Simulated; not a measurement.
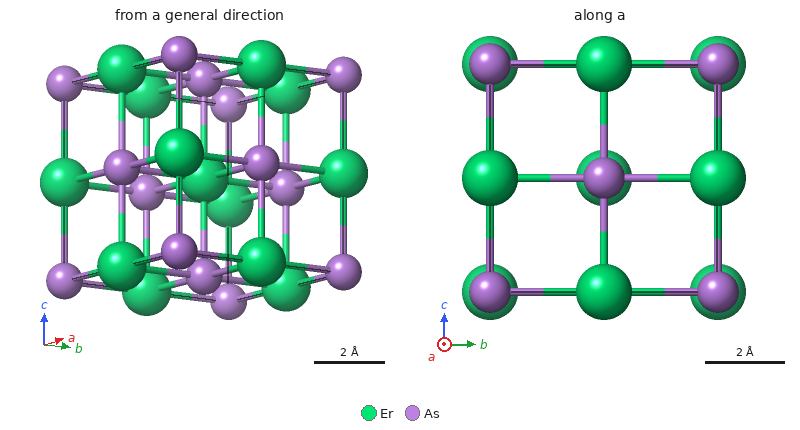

Ball-and-stick representation of a periodic structure, projected from a general direction and along the a axis. The conventional unit cell is outlined; an atom on or near a face, edge or corner is repeated at each equivalent position.

Lattice: a = 5.77 Å, b = 5.77 Å, c = 5.77 Å, α = 90.00°, β = 90.00°, γ = 90.00°.

> Formula?

ErAs. The cell holds 4 Er, 4 As, counting shared atoms by their share.

> Name the structure type.

Rock salt (NaCl type).

> Describe the connectivity.

The bonds build a three-dimensional framework.

It goes back to a structure type known for this compound. The cell was then strained or its atoms displaced on purpose. It was run through an electronic-structure code as a DFT input.

The PBE single point with spin-orbit coupling behind this (2 atoms in its input) took 3.7 min of wall time on 4 threads of Arm Neoverse V1, with a peak memory of 1 GiB. The host was shared, and the program was a development build.
